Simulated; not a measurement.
# Nudged elastic band, with input and output: LiB$_{9}$N$_{9}$ (part 2 of 2)

Continued. System: LiB$_{9}$N$_{9}$ (slab, 19 atoms in the cell). Method: DFT PBE, scalar-relativistic, plane waves, PAW, spin-polarised; cutoff 420 eV, 2×2×1 k-mesh, Gaussian smearing of 0.02 eV, collinear spins. One setting was made poor on purpose. It belongs to a series of runs on one base structure; here: band between the two ends.

Geometry of the input (Å; fractional positions):
```
7.5300  0.0000  0.0000
-3.7650  6.5212  0.0000
0.0000  0.0000  11.0000
B  -0.0036  -0.0054  0.0810
N  0.2186  0.1057  0.0812
B  -0.0037  0.3279  0.0813
N  0.2186  0.4391  0.0814
B  -0.0036  0.6613  0.0812
N  0.2186  0.7724  0.0813
B  0.3297  -0.0054  0.0813
N  0.5519  0.1057  0.0812
B  0.3298  0.3279  0.0813
N  0.5519  0.4391  0.0812
B  0.3298  0.6614  0.0813
N  0.5519  0.7724  0.0813
B  0.6630  -0.0054  0.0812
N  0.8853  0.1057  0.0812
B  0.6630  0.3279  0.0810
N  0.8853  0.4391  0.0812
B  0.6631  0.6613  0.0813
N  0.8853  0.7724  0.0812
Li 0.2334  0.4619  0.4441
```

Output, continued
```
--- Per-component energies (eV) ---
  E_band       = -781.128322
  E_kinetic    = 1665.468637
  E_local      = -14477.948229  (includes V_loc(G=0)·N_el)
  E_nonlocal   = 486.270145
  E_hartree    = 6400.381792
  E_xc         = -836.650279
  E_vxc        = -1038.070489  (∫ρ·V_xc dr)
  E_paw        = -1881.876492  (= ΣΔE_a)
  E_vpaw       = -217.612961  (= ΣTr[D̂ρ^β])
  E_aug_tail   = 0.000915  (compensation charges beyond the density's cutoff)
  E_ewald      = 3559.393317
  E_smearing   = -0.000000  (= −TS)
  E_closure    = -0.000000  (closes the sum)
  Σ components = -5084.960194   (vs F -5084.960194, Δ=0.00e0)
--- Forces (eV/Å), atoms counted from 1 ---
  atom   1  B      0.00282440     0.00244583     0.01453648
  atom   2  N      0.00220241    -0.00122160    -0.00271252
  atom   3  B      0.00543131    -0.00010762     0.01892382
  atom   4  N     -0.00093304     0.00053044    -0.00780574
[...]
  atom   5  B     -0.00224397     0.00061327    -0.00742065
  atom   6  N     -0.00060054     0.00266878     0.00007160
  atom   7  B     -0.00396606     0.00496056    -0.00532926
  atom   8  N     -0.00022598    -0.00136121     0.00172793
  atom   9  B     -0.00225268    -0.00171611    -0.00138743
  atom  10  N      0.00127676     0.00034145    -0.00786708
  atom  11  B     -0.00088152    -0.00783226     0.00260618
  atom  12  N      0.00058766     0.00114958    -0.00409719
  atom  13  B      0.00046649     0.00410451    -0.00629100
  atom  14  N     -0.00165156     0.00011260    -0.01011159
  atom  15  B     -0.00365827    -0.00049077     0.00926714
  atom  16  N      0.00030054     0.00055542    -0.00483369
  atom  17  B      0.00307625    -0.00334430     0.01774631
  atom  18  N      0.00027912    -0.00130270    -0.00758219
  atom  19  Li    -0.00003126    -0.00010607     0.00055543
  max |Σ_I F_I| component: 3.46e-6 eV/Å
--- Band table (eV; the first three rows and the last of 8) ---
  k-point 0 ↑: bands = ["-48.2810", "-20.0217", "-18.0990", "-18.0931", "-18.0916", "-18.0897", "-18.0894", "-18.0866", "-16.3854", "-16.3843", "-10.2679", "-10.2677", "-9.5527", "-9.5523", "-9.2597", "-9.2593", "-9.2571", "-9.2560", "-9.2550", "-9.2548", "-7.6150", "-5.9762", "-5.9758", "-5.9747", "-5.9727", "-5.9717", "-5.9714", "-4.9947", "-4.9767", "-4.9740", "-4.9673", "-4.9654", "-4.9613", "-3.7438", "-3.7437", "-2.4006", "-2.3963", "0.0716", "2.1287", "2.2625", "2.2715", "2.5360", "2.5458", "2.7412", "4.0884", "4.5854", "4.5902", "4.6047", "4.6105", "4.6223", "4.6341", "4.9321", "4.9341", "5.1767", "5.3570", "5.9640", "5.9663"]
  k-point 1 ↑: bands = ["-48.2810", "-19.5005", "-19.4951", "-18.5200", "-18.5188", "-17.0551", "-17.0506", "-17.0491", "-17.0471", "-16.9593", "-11.2576", "-10.4388", "-10.4367", "-10.4347", "-10.4334", "-7.9070", "-7.9061", "-7.6968", "-7.6959", "-7.6934", "-7.6928", "-6.9165", "-6.9001", "-6.5245", "-6.3100", "-6.3095", "-5.7094", "-5.7058", "-5.5742", "-5.5697", "-4.6267", "-4.6234", "-3.4711", "-3.4600", "-3.4583", "-3.4553", "-3.2983", "0.3117", "1.7211", "2.3164", "2.3554", "2.4087", "3.0598", "3.0642", "3.0708", "3.0734", "3.4818", "3.6829", "4.1235", "4.2265", "5.0025", "5.1357", "5.4433", "5.6281", "5.6650", "6.1855", "6.3724"]
  k-point 2 ↑: bands = ["-48.2810", "-19.5000", "-19.4957", "-18.5201", "-18.5187", "-17.0548", "-17.0507", "-17.0493", "-17.0471", "-16.9593", "-11.2576", "-10.4387", "-10.4372", "-10.4342", "-10.4335", "-7.9070", "-7.9061", "-7.6967", "-7.6964", "-7.6930", "-7.6928", "-6.9160", "-6.9006", "-6.5245", "-6.3100", "-6.3095", "-5.7097", "-5.7056", "-5.5743", "-5.5696", "-4.6260", "-4.6239", "-3.4709", "-3.4609", "-3.4579", "-3.4550", "-3.2983", "0.3117", "1.7189", "2.3295", "2.3611", "2.3930", "3.0577", "3.0637", "3.0714", "3.0735", "3.4820", "3.6829", "4.1234", "4.2263", "5.0020", "5.1361", "5.4462", "5.6286", "5.6670", "6.1787", "6.3724"]
  k-point 3 ↓: bands = ["-48.0586", "-19.4982", "-19.4942", "-18.5182", "-18.5174", "-17.0519", "-17.0493", "-17.0477", "-17.0464", "-16.9578", "-11.2564", "-10.4370", "-10.4357", "-10.4337", "-10.4328", "-7.9058", "-7.9050", "-7.6951", "-7.6949", "-7.6925", "-7.6920", "-6.9120", "-6.8987", "-6.5235", "-6.3090", "-6.3084", "-5.7082", "-5.7048", "-5.5707", "-5.5670", "-4.6252", "-4.6227", "-3.4641", "-3.4576", "-3.4546", "-3.4540", "-3.2948", "1.8070", "2.3850", "2.7374", "3.0480", "3.0600", "3.0718", "3.0721", "3.7407", "3.9067", "4.0497", "4.2524", "4.5530", "5.1626", "5.1914", "5.2145", "6.0518", "6.5154", "6.5497", "6.6401", "7.0089"]
this run last wrote the band of iteration 1 to [file]
--- NEB band (5 images, 1 band iterations, 70 SCF iterations) ---
  forward barrier  = -0.000050 eV
  backward barrier = -0.000050 eV
  lagrangian_above_aufbau_ev (what the smearing adds, to first order; not taken off the barriers): saddle image -0.000000 eV, end points -0.000000 and -0.000000 eV
  climbing image's point = of an order that was not read
  energies are F+E_penalty+E_count in eV, relative to image 0
  image     s (Å)  Δ vs image 0  max|band force component| (eV/Å)     M (μB)  M_abs (μB)
      0    0.0000      0.000000                                 —    +1.0000      1.0009
      1    0.6108     -0.000065                          2.426e-2    +1.0000      1.0009
      2    1.2215     -0.000087                          1.959e-2    +1.0000      1.0009
  *   3    1.8323     -0.000050                          1.892e-2    +1.0000      1.0009
      4    2.4431      0.000000                                 —    +1.0000      1.0009
  climbing-image geometry (image 3):
  cell:  # Å, volume = 540.1486 Å³
    - [7.53, 0.0, 0.0]
    - [-3.765, 6.521171, 0.0]
    - [0.0, 0.0, 11.0]
  atoms:
    - { symbol: B, position: [-0.0036355674999999994, -0.00538314, 0.08113695250000001] }
    - { symbol: N, position: [0.21860049249999997, 0.1057295375, 0.08125843250000002] }
    - { symbol: B, position: [-0.0036610074999999798, 0.3279192025, 0.08110651750000002] }
    - { symbol: N, position: [0.21860133250000002, 0.43905599, 0.08127445750000002] }
    - { symbol: B, position: [-0.003719902499999983, 0.6612400850000001, 0.08128328000000001] }
    - { symbol: N, position: [0.21859429750000003, 0.7723873800000001, 0.08139091000000002] }
    - { symbol: B, position: [0.32975880999999996, -0.00529821, 0.08129400250000002] }
    - { symbol: N, position: [0.5519375875, 0.10573108250000002, 0.08127853000000003] }
    - { symbol: B, position: [0.3297470375, 0.3279466125, 0.08125543500000001] }
    - { symbol: N, position: [0.5519367825, 0.43906313249999995, 0.08124677250000001] }
    - { symbol: B, position: [0.329773105, 0.6612659949999999, 0.08126851250000001] }
    - { symbol: N, position: [0.5519402125000001, 0.7723944125000001, 0.08125318750000002] }
    - { symbol: B, position: [0.6630597625, -0.005373677500000001, 0.08128290250000002] }
    - { symbol: N, position: [0.8852631625000001, 0.10572343000000001, 0.08122141500000002] }
    - { symbol: B, position: [0.663033835, 0.32795583250000004, 0.08118116250000001] }
    - { symbol: N, position: [0.8852586825, 0.43905805249999996, 0.08122613500000002] }
    - { symbol: B, position: [0.663041655, 0.6612670525000001, 0.08110856500000001] }
    - { symbol: N, position: [0.8852587875, 0.7723920450000001, 0.08122105000000002] }
    - { symbol: Li, position: [0.23339648749999997, 0.7118682424999999, 0.4440755900000001] }
```

The last band as extended XYZ (Å, eV, eV/Å)
```
19
Lattice="7.5300 0.0000 0.0000 -3.7650 6.5212 0.0000 0.0000 0.0000 11.0000" Properties=species:S:1:pos:R:3:forces:R:3 image=0 energy=-5084.96014
B    -0.0070   -0.0352    0.8914   -0.0003   0.0015   0.0285
N     1.2480    0.6894    0.8934    0.0008  -0.0016  -0.0083
B    -1.2627    2.1382    0.8945    0.0052   0.0009  -0.0115
N    -0.0070    2.8631    0.8957    0.0008   0.0017   0.0001
B    -2.5171    4.3124    0.8929    0.0003  -0.0003   0.0091
N    -1.2620    5.0369    0.8940    0.0001   0.0013  -0.0010
B     2.5031   -0.0350    0.8938   -0.0003   0.0004  -0.0028
N     3.7580    0.6895    0.8937   -0.0002  -0.0010  -0.0087
B     1.2487    2.1382    0.8938   -0.0058   0.0008  -0.0005
N     2.5031    2.8632    0.8937    0.0006   0.0000  -0.0045
B    -0.0070    4.3130    0.8944   -0.0004  -0.0045  -0.0021
N     1.2480    5.0369    0.8942    0.0001   0.0012   0.0033
B     5.0129   -0.0350    0.8935    0.0005   0.0006   0.0025
N     6.2680    0.6894    0.8935   -0.0006  -0.0018  -0.0059
B     3.7580    2.1385    0.8915    0.0002  -0.0005   0.0273
N     5.0129    2.8632    0.8934   -0.0005   0.0001  -0.0060
B     2.5031    4.3124    0.8943   -0.0005   0.0000  -0.0089
N     3.7580    5.0369    0.8934    0.0002   0.0013  -0.0109
Li    0.0185    3.0119    4.8848    0.0000   0.0000   0.0003
19
Lattice="7.5300 0.0000 0.0000 -3.7650 6.5212 0.0000 0.0000 0.0000 11.0000" Properties=species:S:1:pos:R:3:forces:R:3 image=1 energy=-5084.96021
B    -0.0070   -0.0352    0.8918    0.0028   0.0025   0.0242
N     1.2480    0.6895    0.8936    0.0009   0.0002  -0.0065
B    -1.2625    2.1383    0.8937    0.0037  -0.0030  -0.0021
N    -0.0070    2.8631    0.8952    0.0005  -0.0003  -0.0028
B    -2.5173    4.3123    0.8933    0.0004   0.0035   0.0040
N    -1.2620    5.0369    0.8944   -0.0003   0.0005  -0.0023
B     2.5031   -0.0349    0.8940   -0.0029   0.0018  -0.0030
N     3.7580    0.6895    0.8938    0.0010  -0.0006  -0.0055
B     1.2486    2.1384    0.8938   -0.0015  -0.0044  -0.0028
N     2.5030    2.8632    0.8937   -0.0003   0.0006  -0.0046
B    -0.0068    4.3128    0.8942   -0.0042  -0.0012   0.0028
N     1.2480    5.0369    0.8940    0.0013   0.0012  -0.0006
B     5.0129   -0.0350    0.8937   -0.0001   0.0047  -0.0009
N     6.2680    0.6894    0.8935   -0.0018  -0.0004  -0.0077
B     3.7580    2.1385    0.8920   -0.0031  -0.0027   0.0217
N     5.0129    2.8632    0.8935    0.0011   0.0001  -0.0048
B     2.5031    4.3123    0.8936    0.0034  -0.0021  -0.0003
N     3.7580    5.0369    0.8934   -0.0007  -0.0004  -0.0102
Li   -0.2952    3.5554    4.8848   -0.0002   0.0000   0.0008
19
Lattice="7.5300 0.0000 0.0000 -3.7650 6.5212 0.0000 0.0000 0.0000 11.0000" Properties=species:S:1:pos:R:3:forces:R:3 image=2 energy=-5084.96023
B    -0.0071   -0.0352    0.8921    0.0036   0.0031   0.0196
N     1.2480    0.6895    0.8937    0.0019  -0.0007  -0.0046
B    -1.2624    2.1384    0.8930    0.0060  -0.0023   0.0085
N    -0.0070    2.8631    0.8946   -0.0006  -0.0001  -0.0063
B    -2.5174    4.3122    0.8937   -0.0019   0.0030  -0.0019
N    -1.2620    5.0369    0.8949   -0.0011   0.0019  -0.0018
B     2.5031   -0.0347    0.8941   -0.0044   0.0047  -0.0047
N     3.7580    0.6895    0.8940    0.0006  -0.0013  -0.0015
B     1.2484    2.1385    0.8938   -0.0020  -0.0039  -0.0021
N     2.5030    2.8632    0.8937    0.0008   0.0009  -0.0061
B    -0.0067    4.3125    0.8941   -0.0027  -0.0060   0.0051
N     1.2480    5.0369    0.8939    0.0016   0.0017  -0.0032
B     5.0130   -0.0350    0.8939    0.0002   0.0059  -0.0038
N     6.2680    0.6894    0.8935   -0.0023  -0.0002  -0.0090
B     3.7579    2.1386    0.8925   -0.0049  -0.0023   0.0157
N     5.0129    2.8632    0.8935    0.0011   0.0007  -0.0043
B     2.5031    4.3123    0.8929    0.0045  -0.0037   0.0084
N     3.7580    5.0369    0.8934   -0.0003  -0.0014  -0.0090
Li   -0.6090    4.0988    4.8848   -0.0002  -0.0002   0.0011
19
Lattice="7.5300 0.0000 0.0000 -3.7650 6.5212 0.0000 0.0000 0.0000 11.0000" Properties=species:S:1:pos:R:3:forces:R:3 image=3 energy=-5084.96019
B    -0.0071   -0.0351    0.8925    0.0028   0.0024   0.0145
N     1.2480    0.6895    0.8938    0.0022  -0.0012  -0.0027
B    -1.2622    2.1384    0.8922    0.0054  -0.0001   0.0189
N    -0.0070    2.8632    0.8940   -0.0009   0.0005  -0.0078
B    -2.5176    4.3121    0.8941   -0.0022   0.0006  -0.0074
N    -1.2620    5.0369    0.8953   -0.0006   0.0027   0.0001
B     2.5030   -0.0346    0.8942   -0.0040   0.0050  -0.0053
N     3.7580    0.6895    0.8941   -0.0002  -0.0014   0.0017
B     1.2483    2.1386    0.8938   -0.0023  -0.0017  -0.0014
N     2.5030    2.8632    0.8937    0.0013   0.0003  -0.0079
B    -0.0065    4.3122    0.8940   -0.0009  -0.0078   0.0026
N     1.2480    5.0369    0.8938    0.0006   0.0011  -0.0041
B     5.0131   -0.0350    0.8941    0.0005   0.0041  -0.0063
N     6.2680    0.6894    0.8934   -0.0017   0.0001  -0.0101
B     3.7579    2.1387    0.8930   -0.0037  -0.0005   0.0093
N     5.0129    2.8632    0.8935    0.0003   0.0006  -0.0048
B     2.5030    4.3122    0.8922    0.0031  -0.0033   0.0177
N     3.7579    5.0369    0.8934    0.0003  -0.0013  -0.0076
Li   -0.9227    4.6422    4.8848    0.0000  -0.0001   0.0006
19
Lattice="7.5300 0.0000 0.0000 -3.7650 6.5212 0.0000 0.0000 0.0000 11.0000" Properties=species:S:1:pos:R:3:forces:R:3 image=4 energy=-5084.96014
B    -0.0071   -0.0351    0.8929    0.0003  -0.0003   0.0091
N     1.2480    0.6895    0.8940    0.0001   0.0013  -0.0010
B    -1.2620    2.1385    0.8914   -0.0003   0.0015   0.0285
N    -0.0070    2.8632    0.8934    0.0008  -0.0016  -0.0083
B    -2.5177    4.3120    0.8945    0.0052   0.0009  -0.0115
N    -1.2620    5.0368    0.8957    0.0008   0.0017   0.0001
B     2.5030   -0.0344    0.8944   -0.0004  -0.0045  -0.0021
N     3.7580    0.6895    0.8942    0.0001   0.0012   0.0033
B     1.2481    2.1387    0.8938   -0.0003   0.0004  -0.0028
N     2.5030    2.8632    0.8937   -0.0002  -0.0010  -0.0087
B    -0.0063    4.3120    0.8938   -0.0058   0.0009  -0.0005
N     1.2481    5.0369    0.8937    0.0006   0.0000  -0.0045
B     5.0131   -0.0351    0.8943   -0.0005   0.0000  -0.0089
N     6.2680    0.6894    0.8934    0.0002   0.0013  -0.0109
B     3.7579    2.1387    0.8935    0.0005   0.0006   0.0025
N     5.0130    2.8632    0.8935   -0.0006  -0.0018  -0.0059
B     2.5030    4.3122    0.8915    0.0002  -0.0005   0.0273
N     3.7579    5.0369    0.8934   -0.0005   0.0001  -0.0060
Li   -1.2365    5.1856    4.8848    0.0000   0.0000   0.0003
```

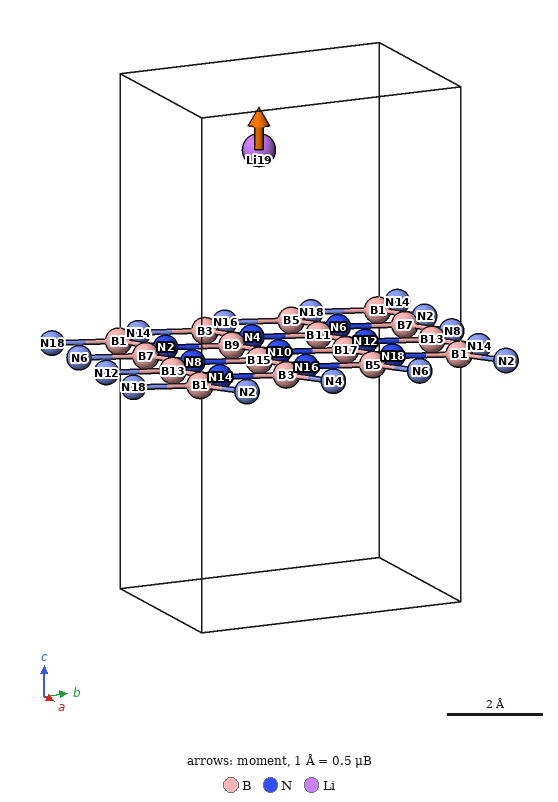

Magnetic moments of the sites as orange arrows (ball-and-stick view of the cell of the calculation, with the vacuum cut short, seen slightly off an axis; neighbours outside the cell are drawn fainter; atoms are numbered from 1 in the order of the input); small moments hardly show. The run is collinear, so the axis drawn is arbitrary. Site moments: Li19 (0.47 μB). They are counted near the atoms and needn't add up to the moment of the cell.

Time and hardware: the PBE path search behind this (19 atoms in its input) needed 1.7 min on 2 threads of Arm Neoverse V1. Launch command: `dft run input.yaml --threads 2 --pin off --max-ram 5120MiB --backend cpu --events-out ev --progress --plain --runs-dir out`. The host was shared with other jobs. The program was a development build.
